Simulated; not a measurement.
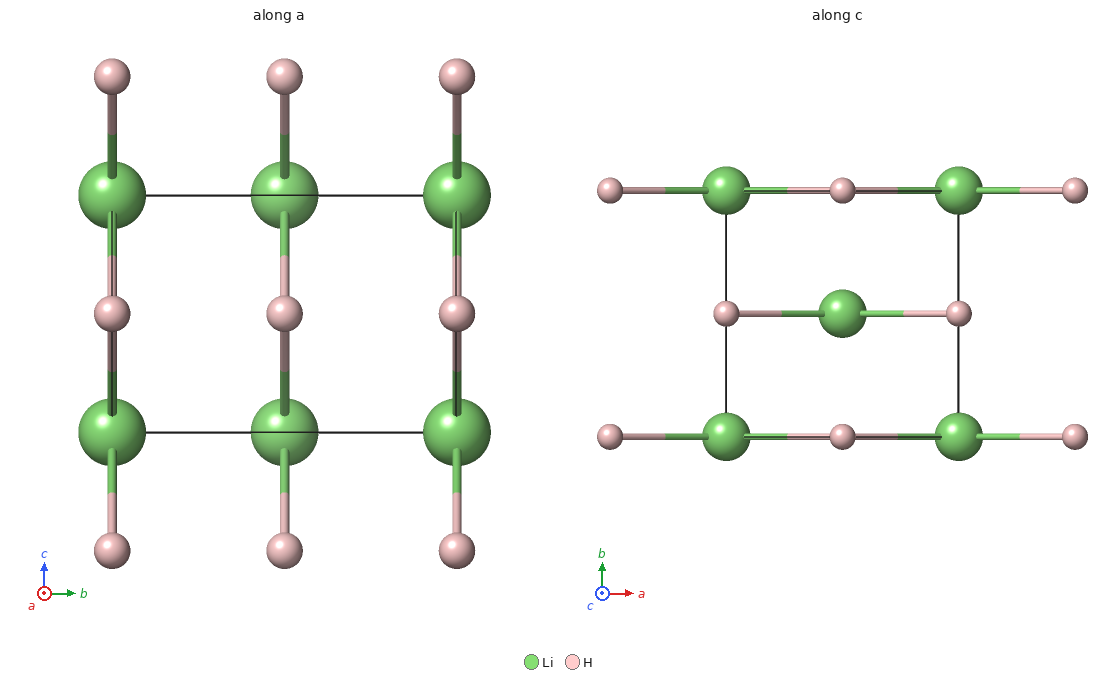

Shown here is a polyhedral view of the crystal, taken along the a axis and along the c axis. The frame is the conventional unit cell; atoms at its boundary are shown with their periodic copies. A few atoms beyond the faces are included.

LiH, space group Cmmm (No. 65), a = 3.44 Å, b = 3.64 Å, c = 2.50 Å, α = 90.00°, β = 90.00°, γ = 90.00°.

Method used: DFT, r2SCAN, plane waves, PAW. It ran with a 500 eV plane-wave basis, k-points about 0.25 Å⁻¹ apart, no spin polarisation.

Classify it as metallic or gapped, with the value.

Answer. A semiconductor at this level, with a gap of 1.19 eV, indirect; the smallest direct gap is 4.40 eV.

What is the pressure at this volume?

Answer. The computed pressure is 0.1 GPa, close to zero. The stress isn't hydrostatic: its largest component is 1.2 GPa in size.

The initial geometry was a structure type filled with these elements by a generator (whether the compound takes this form wasn't checked). The cell was then strained or its atoms displaced on purpose. It was run through an electronic-structure code as a DFT input.

The r2SCAN single point behind this (2 atoms in its input) took 2.2 s of wall time on 4 threads (processor not recorded). Launch command: `dft run input.yaml --threads 4 --pin off --max-ram 3686MiB --backend cpu --events-out ev --progress --plain --runs-dir out`. The program was a development build.
